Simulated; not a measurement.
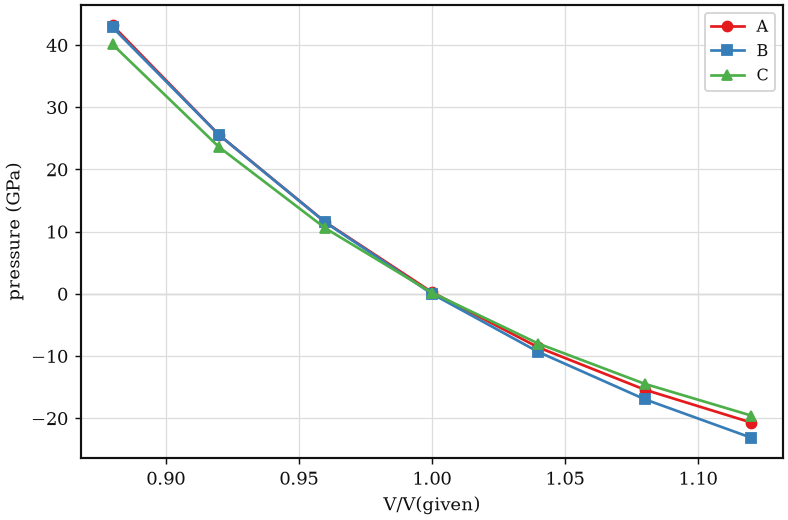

Plotted: pressure against V/V(given), with one curve for each element, for Co, Cr and Ni (all in space group P6_3/mmc (No. 194)). The labels are replaced by letters.

Calculation: plane-wave DFT, scalar-relativistic PAW made under PBE with cores redone for the functional, no dispersion; the given relaxed cell is scaled uniformly, energy at zero smearing counts from the unscaled cell, pressure at the given Fermi-Dirac smearing is positive in compression. Level: PBEsol, spin-polarised.

wave cutoff 420 eV; smearing width 0.05 eV.

**Which letter stands for which compound?**

A: Co; B: Cr; C: Ni.

Caveats: search for a lower magnetic state is off.

Timing: 21 timed runs behind this (PBEsol equation of state; inputs of 4 atoms) needed 7.9 to 25 s of wall time each (median 11 s), on 2 threads of various Intel Xeon processors. The hosts were shared, and the program was a development build.
